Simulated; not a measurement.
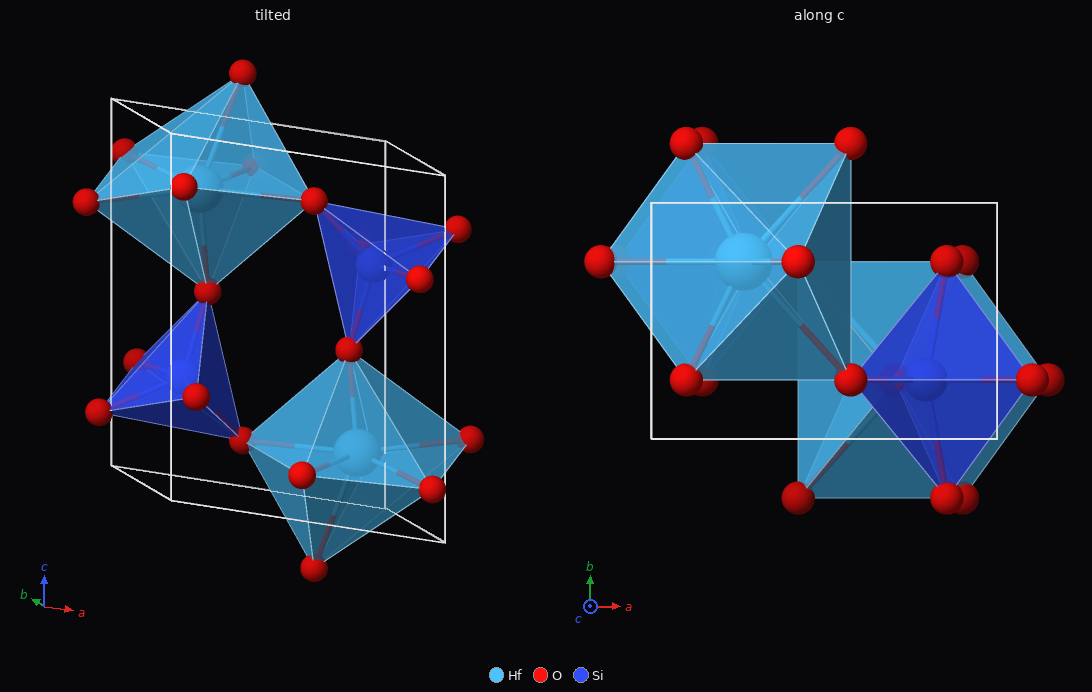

The crystal in a polyhedral representation, seen slightly off an axis and along the c axis. The wireframe shows the conventional unit cell. A few atoms beyond the faces are included.

HfSiO4, space group P2_1/m (No. 11), a = 5.351 Å, b = 3.580 Å, c = 6.809 Å, α = 90.00°, β = 101.72°, γ = 90.00°. The model was built from a structure type filled with these elements by a generator (whether the compound takes this form wasn't checked). Earlier steps of the study, as a rule a relaxation of our own, may have changed the cell and positions, so they can lie some per cent off the listed ones. It was run through an electronic-structure code as a DFT input.

This one geometry was computed with an electronic-structure code (DFT, plane waves, PAW) at five levels of theory: PBE0, PBE with spin-orbit coupling, PBE, HSE06 and r2SCAN. It was relaxed beforehand with r2SCAN.

Question: Which level gives the highest pressure at this volume, and what does that say about its equilibrium volume?

Answer: Highest: PBE with spin-orbit coupling (6.4 GPa) and PBE (6.5 GPa), which points to the largest equilibrium volume. Lowest, with the smallest volume: PBE0 (-0.3 GPa), HSE06 (-0.3 GPa) and r2SCAN (0.0 GPa). Levels within 0.5 GPa of each other can't be told apart.

Question: How does the band gap change with the level of theory?

Answer: PBE with spin-orbit coupling: a gap of 4.66 eV, indirect; PBE: a gap of 4.68 eV, indirect; r2SCAN: a gap of 5.21 eV, indirect; HSE06: a gap of 6.36 eV, indirect; PBE0: a gap of 7.13 eV, indirect.

Question: Collect the results in a table.

Answer:
| level | cutoff (eV) | k-mesh of the run's cell | gap (eV) | pressure (GPa) |
| --- | --- | --- | --- | --- |
| PBE0 | 420 | 4×4×2 | 7.13 | -0.3 |
| PBE with spin-orbit coupling | 420 | 6×8×4 | 4.66 | 6.4 |
| PBE | 420 | 6×8×4 | 4.68 | 6.5 |
| HSE06 | 420 | 4×4×2 | 6.36 | -0.3 |
| r2SCAN | 500 | 6×8×4 | 5.21 | 0.0 |

Gaps are taken on the k-mesh, the band path or extra points of each run.

Cost: 5 timed runs behind this (inputs of 12 atoms) took 12 to 68 s of wall time each (median 25 s), on one NVIDIA H100 GPU, with 2 threads of AMD EPYC 7R13 (Zen 3). Among them: PBE band structure, 12 s; r2SCAN single point, 13 s; HSE06 single point, 63 s; PBE0 single point, 68 s. This isn't a like-for-like benchmark. The hosts were shared with other jobs. The program was a development build.
